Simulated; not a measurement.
# Ga$_{2}$O$_{3}$: geometry relaxation (part 3 of 3)

Continued. System: Ga$_{2}$O$_{3}$ (P1, 10 atoms in the cell). Method: DFT, PBEsol, plane waves, PAW, no spin polarisation; cutoff 420 eV, 6×6×4 k-mesh, Fermi–Dirac smearing of 0.05 eV. The structure was built on a prototype by a generator.

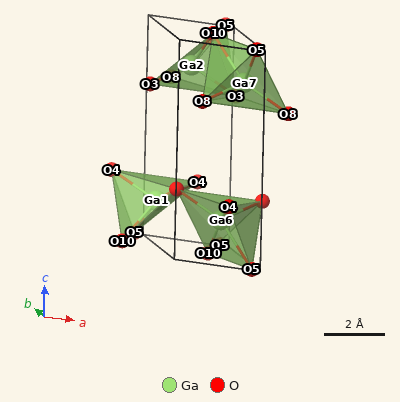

Figure 1. The geometry at step 11 of the log (polyhedral view of the reduced cell, seen slightly off an axis; polyhedra are completed across the faces of the cell; atoms are numbered from 1 in the order of the input).

## Trajectory as extended XYZ, continued
```
10
Lattice="1.6301 0.8664 7.5531 -1.3728 0.8900 7.5009 0.2990 -3.4533 15.0464" Properties=species:S:1:pos:R:3:forces:R:3 step=6 energy=-18340.32575 pressure_GPa=1.12
Ga    0.3409   -0.0226   13.6395   -0.0020   0.0335   0.0683
Ga    0.1030    0.0445    8.8802    0.0016   0.0499   0.0008
O     0.2105    0.0623   17.1441   -0.0100  -0.0319   0.0417
O     0.2447   -0.0319    5.3693    0.0298   0.0039  -0.1046
O     0.3149    0.0993    0.0108   -0.0479  -0.0998  -0.0422
Ga    0.3190   -1.7514   21.0862   -0.0249   0.0445   0.0860
Ga    0.4939   -1.6879   16.4556   -0.0081   0.0149  -0.0450
O     0.6054   -1.6675   24.6795   -0.0276  -0.0312   0.1317
O     0.1981   -1.7482   12.8937   -0.0117  -0.0057  -0.1445
O    -0.0671   -1.6060    7.4772    0.1007   0.0220   0.0083
10
Lattice="1.5876 0.8674 7.4621 -1.4239 0.8699 7.4310 0.1680 -3.4768 14.8933" Properties=species:S:1:pos:R:3:forces:R:3 step=7 energy=-18340.33921 pressure_GPa=-0.20
Ga    0.3074   -0.0062   13.4523    0.0067  -0.0001   0.0093
Ga    0.0109    0.0355    8.8285   -0.0026   0.0019  -0.0109
O     0.0807    0.0391   16.9913   -0.0129   0.0007  -0.0136
O     0.2403   -0.0072    5.2899    0.0151  -0.0011   0.0153
O     0.2989    0.0418   -0.0157    0.0062  -0.0139  -0.0162
Ga    0.1883   -1.7418   20.8960   -0.0043   0.0212  -0.0126
Ga    0.3131   -1.7062   16.2767    0.0042  -0.0134   0.0113
O     0.3911   -1.6969   24.4444   -0.0022   0.0045  -0.0162
O     0.1080   -1.7481   12.7311   -0.0015   0.0009   0.0191
O    -0.1343   -1.6978    7.4090   -0.0088  -0.0006   0.0142
10
Lattice="1.5736 0.8623 7.5213 -1.4390 0.8621 7.4958 0.1340 -3.4805 15.0206" Properties=species:S:1:pos:R:3:forces:R:3 step=8 energy=-18340.33742 pressure_GPa=0.03
Ga    0.2895   -0.0009   13.5790    0.0036   0.0004   0.0051
Ga   -0.0110    0.0245    8.8901   -0.0019  -0.0013  -0.0050
O     0.0454    0.0272   17.1169   -0.0007  -0.0047   0.0044
O     0.2338   -0.0034    5.3521    0.0003   0.0059  -0.0051
O     0.2987    0.0257   -0.0258    0.0028  -0.0019  -0.0005
Ga    0.1450   -1.7409   21.0860   -0.0001   0.0028   0.0078
Ga    0.2709   -1.7163   16.4025   -0.0003   0.0002  -0.0058
O     0.3370   -1.7131   24.6298   -0.0011   0.0010   0.0009
O     0.0784   -1.7432   12.8599    0.0009   0.0000  -0.0018
O    -0.1524   -1.7149    7.4786   -0.0034  -0.0021  -0.0001
10
Lattice="1.5813 0.8638 7.5528 -1.4328 0.8615 7.5247 0.1442 -3.4759 15.0802" Properties=species:S:1:pos:R:3:forces:R:3 step=9 energy=-18340.33575 pressure_GPa=0.01
Ga    0.3100    0.0077   13.6367    0.0011  -0.0004   0.0029
Ga   -0.0108    0.0210    8.9223   -0.0011   0.0007  -0.0031
O     0.0526    0.0252   17.1778   -0.0006  -0.0004  -0.0002
O     0.2467    0.0036    5.3812    0.0009   0.0007   0.0003
O     0.2992    0.0228   -0.0274    0.0010   0.0003  -0.0011
Ga    0.1685   -1.7302   21.1790    0.0011   0.0015   0.0027
Ga    0.2754   -1.7170   16.4600   -0.0011  -0.0014  -0.0026
O     0.3485   -1.7121   24.7193   -0.0004  -0.0003  -0.0007
O     0.0954   -1.7350   12.9199    0.0003   0.0003   0.0006
O    -0.1482   -1.7175    7.5090   -0.0011  -0.0010   0.0011
10
Lattice="1.5929 0.8685 7.5835 -1.4220 0.8659 7.5510 0.1660 -3.4657 15.1339" Properties=species:S:1:pos:R:3:forces:R:3 step=10 energy=-18340.33379 pressure_GPa=0.01
Ga    0.3367    0.0209   13.6932    0.0029  -0.0001  -0.0028
Ga   -0.0035    0.0236    8.9493    0.0017  -0.0048   0.0123
O     0.0702    0.0328   17.2322   -0.0009  -0.0110  -0.0008
O     0.2628    0.0115    5.4106   -0.0002   0.0079  -0.0013
O     0.2974    0.0207   -0.0281    0.0044   0.0006  -0.0069
Ga    0.2067   -1.7116   21.2638   -0.0028  -0.0119  -0.0026
Ga    0.2920   -1.7097   16.5128   -0.0049   0.0138   0.0131
O     0.3753   -1.6998   24.8007    0.0034  -0.0022   0.0046
O     0.1235   -1.7218   12.9761   -0.0025   0.0027  -0.0063
O    -0.1363   -1.7159    7.5366   -0.0012   0.0050  -0.0094
10
Lattice="1.5984 0.8708 7.5952 -1.4159 0.8674 7.5605 0.1763 -3.4600 15.1535" Properties=species:S:1:pos:R:3:forces:R:3 step=11 energy=-18340.33334 pressure_GPa=-0.01 accepted=F
Ga    0.3490    0.0266   13.7118    0.0078  -0.0074   0.0183
Ga    0.0007    0.0237    8.9622   -0.0143   0.0120  -0.0255
O     0.0794    0.0344   17.2549    0.0072   0.0092   0.0076
O     0.2700    0.0157    5.4190   -0.0024  -0.0049  -0.0109
O     0.2980    0.0219   -0.0286    0.0038  -0.0018   0.0146
Ga    0.2247   -1.7038   21.2925   -0.0045   0.0050   0.0190
Ga    0.3005   -1.7058   16.5352    0.0110  -0.0068  -0.0282
O     0.3896   -1.6941   24.8339   -0.0051  -0.0086  -0.0019
O     0.1359   -1.7155   12.9938    0.0009   0.0041  -0.0041
O    -0.1310   -1.7119    7.5454   -0.0046  -0.0006   0.0110
10
Lattice="1.5939 0.8708 7.5810 -1.4204 0.8672 7.5482 0.1669 -3.4625 15.1275" Properties=species:S:1:pos:R:3:forces:R:3 step=12 energy=-18340.33414 pressure_GPa=0.00
Ga    0.3405    0.0235   13.6861    0.0006  -0.0004  -0.0003
Ga   -0.0047    0.0253    8.9484   -0.0007  -0.0005  -0.0007
O     0.0704    0.0354   17.2278   -0.0002   0.0003   0.0009
O     0.2653    0.0133    5.4065    0.0000  -0.0005  -0.0002
O     0.2990    0.0224   -0.0284   -0.0001   0.0002   0.0000
Ga    0.2102   -1.7079   21.2547   -0.0003   0.0001  -0.0003
Ga    0.2922   -1.7058   16.5073   -0.0001  -0.0003  -0.0007
O     0.3771   -1.6949   24.7929    0.0000   0.0007   0.0011
O     0.1253   -1.7189   12.9690    0.0006   0.0003  -0.0001
O    -0.1368   -1.7129    7.5334    0.0001   0.0002   0.0003
10
Lattice="1.5939 0.8708 7.5810 -1.4204 0.8672 7.5482 0.1669 -3.4625 15.1275" Properties=species:S:1:pos:R:3:forces:R:3 step=13 energy=-18340.34054 pressure_GPa=0.07
Ga    0.3405    0.0235   13.6861    0.0008  -0.0019   0.0002
Ga   -0.0047    0.0253    8.9484   -0.0009   0.0010  -0.0013
O     0.0704    0.0354   17.2278   -0.0002  -0.0017   0.0021
O     0.2653    0.0133    5.4065    0.0000   0.0015  -0.0014
O     0.2990    0.0224   -0.0284    0.0001   0.0002  -0.0002
Ga    0.2102   -1.7079   21.2547   -0.0002  -0.0014   0.0003
Ga    0.2922   -1.7058   16.5073   -0.0002   0.0012  -0.0013
O     0.3771   -1.6949   24.7929    0.0004  -0.0013   0.0024
O     0.1253   -1.7189   12.9690    0.0002   0.0023  -0.0013
O    -0.1368   -1.7129    7.5334   -0.0001   0.0002   0.0005
10
Lattice="1.5883 0.8597 7.5709 -1.4311 0.8569 7.5411 0.1518 -3.4785 15.1170" Properties=species:S:1:pos:R:3:forces:R:3 step=14 energy=-18340.34096 pressure_GPa=0.01
Ga    0.3232    0.0090   13.6719    0.0011  -0.0007   0.0008
Ga   -0.0112    0.0101    8.9400   -0.0011  -0.0002   0.0000
O     0.0567    0.0136   17.2120    0.0005  -0.0019   0.0020
O     0.2554    0.0055    5.3999   -0.0002   0.0014  -0.0029
O     0.3015    0.0223   -0.0286   -0.0010   0.0003  -0.0008
Ga    0.1839   -1.7307   21.2343   -0.0016   0.0009   0.0008
Ga    0.2800   -1.7288   16.4944    0.0013  -0.0001   0.0005
O     0.3571   -1.7250   24.7714    0.0012  -0.0010   0.0025
O     0.1068   -1.7344   12.9575   -0.0011   0.0014  -0.0030
O    -0.1466   -1.7200    7.5285    0.0009   0.0000   0.0001
10
Lattice="1.5883 0.8597 7.5709 -1.4311 0.8569 7.5411 0.1518 -3.4785 15.1170" Properties=species:S:1:pos:R:3:forces:R:3 step=15 energy=-18340.34080 pressure_GPa=0.01
Ga    0.3232    0.0090   13.6719    0.0011  -0.0010   0.0008
Ga   -0.0112    0.0101    8.9400   -0.0011   0.0000   0.0000
O     0.0567    0.0136   17.2120    0.0004  -0.0021   0.0020
O     0.2554    0.0055    5.3999   -0.0001   0.0016  -0.0029
O     0.3015    0.0223   -0.0286   -0.0010   0.0002  -0.0008
Ga    0.1839   -1.7307   21.2343   -0.0016   0.0006   0.0008
Ga    0.2800   -1.7288   16.4944    0.0013   0.0002   0.0005
O     0.3571   -1.7250   24.7714    0.0012  -0.0012   0.0026
O     0.1068   -1.7344   12.9575   -0.0011   0.0017  -0.0031
O    -0.1466   -1.7200    7.5285    0.0009   0.0000   0.0001
```

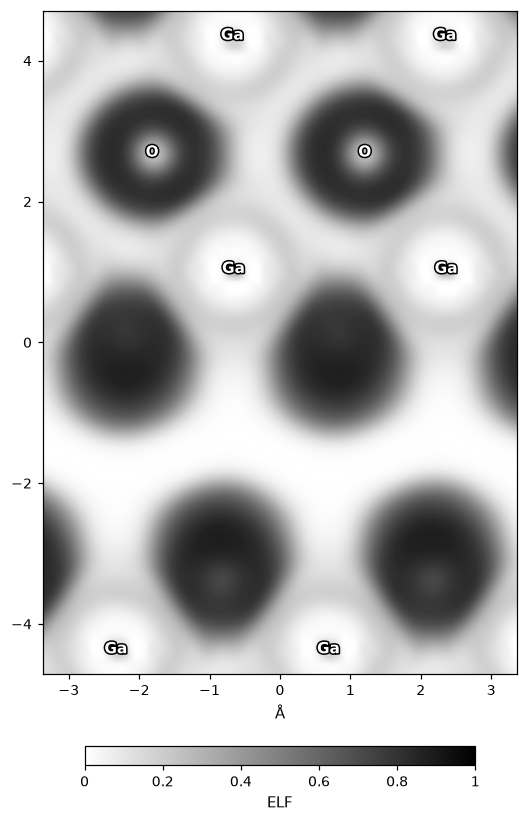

Figure 2. Electron localisation function on the (011̄) plane of the conventional cell. The section cuts through Ga and O sites. Ga–O (2.01 Å): the ELF is about 0.30 at the midpoint. The fields are those of the smooth PAW valence density.

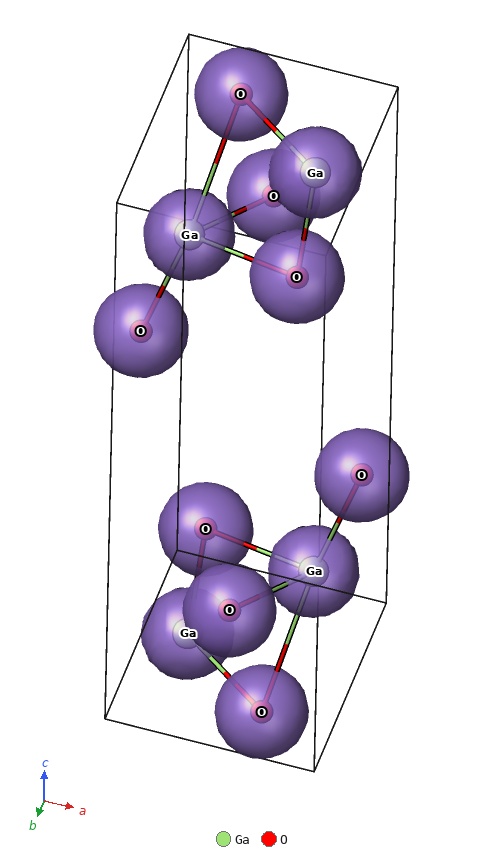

Figure 3. Isosurface of the valence electron density at 1.5 e/Å³ (purple), seen at an oblique angle. Sticks mark near contacts. The outline is the cell set on symmetry axes. At this value the density breaks into separate islands; it holds about 65 % of the electrons treated as valence (semicore included). It is pinched off along the Ga–O (1.87 Å) and Ga–O (2.01 Å) contacts. On the grid the lowest density along these lines, outside the cores, is 0.77 e/Å³ (Ga–O, 1.87 Å) and 0.57 e/Å³ (Ga–O, 2.01 Å).

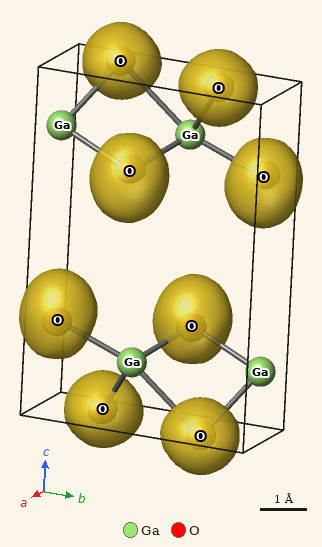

Figure 4. Isosurface of the electron localisation function at 0.65 (yellow), seen slightly off an axis. Only the valence region is drawn (cores and ρ < 0.01 e/Å³ removed). Sticks mark near contacts. The outline is the cell set on symmetry axes. Values along the shortest contacts: Ga–O (1.87 Å): the ELF is about 0.40 at the midpoint. Ga–O (2.01 Å): the ELF is about 0.30 at the midpoint.

This output came from the following input.

## The input
```yaml
crystal:
  lattice:
    - [1.5687956128, 0.893706997, 7.664455127]
    - [-1.3728242072, 0.8817127717, 7.6268698972]
    - [0.1751967979, -3.4524087362, 15.2800265763]
  atoms:
    - { symbol: Ga, position: [0.5876116673, 0.5906304653, 0.3111374744] }
    - { symbol: Ga, position: [0.4147781827, 0.4037800735, 0.1847408475] }
    - { symbol: O, position: [0.8979510389, 0.7986898881, 0.3032862759] }
    - { symbol: O, position: [0.2189473665, 0.2640015509, 0.1139968948] }
    - { symbol: O, position: [0.0488646648, 0.0148119047, -0.0200266745] }
    - { symbol: Ga, position: [0.572035383, 0.5571577383, 0.8343586633] }
    - { symbol: Ga, position: [0.3232143463, 0.3378245974, 0.7446594839] }
    - { symbol: O, position: [0.9002596196, 0.6791803662, 0.8477804573] }
    - { symbol: O, position: [0.1481733508, 0.2297712082, 0.6619718963] }
    - { symbol: O, position: [0.0468267107, 0.0194139658, 0.4714819902] }
kpoints:
  mp_grid: { grid: [6, 6, 4] }
hamiltonian:
  xc: pbesol
scf:
  occupations: { method: fermi_dirac, width: 0.05 }
relax:
  f_tol: 0.01
  cell: {}
  max_steps: 120
output:
  write_density: true
  write_potential: true
  elf: true
  volumetric_format: npy
```

Command:
```bash
dft run input.yaml --threads 2 --pin off --max-ram 2211MiB --backend cpu --events-out ev --progress --plain --runs-dir out
```

## Summary

- outcome: converged
- space group (tolerance 0.01 Å): P1 (1) → P-1 (2)
- electrons treated: 88
- free energy: −18340.3408 eV
- Fermi energy: 7.353 eV
- gap on the k-point mesh: 2.73 eV
- pressure: 0.01 GPa
- final volume: 118.53 Å³
- largest force (length of the vector) at the end: 0.004 eV/Å
- final cell: a = 7.783 Å, b = 7.723 Å, c = 15.513 Å, α = 22.36°, β = 22.31°, γ = 22.45°
- hardware: 2 threads of Intel Xeon @ 2.50GHz (Skylake/Cascade Lake), 64 GiB of memory available, shared host
- wall time: 5.8 min (CPU time 11 min)
- peak memory: 0.71 GiB
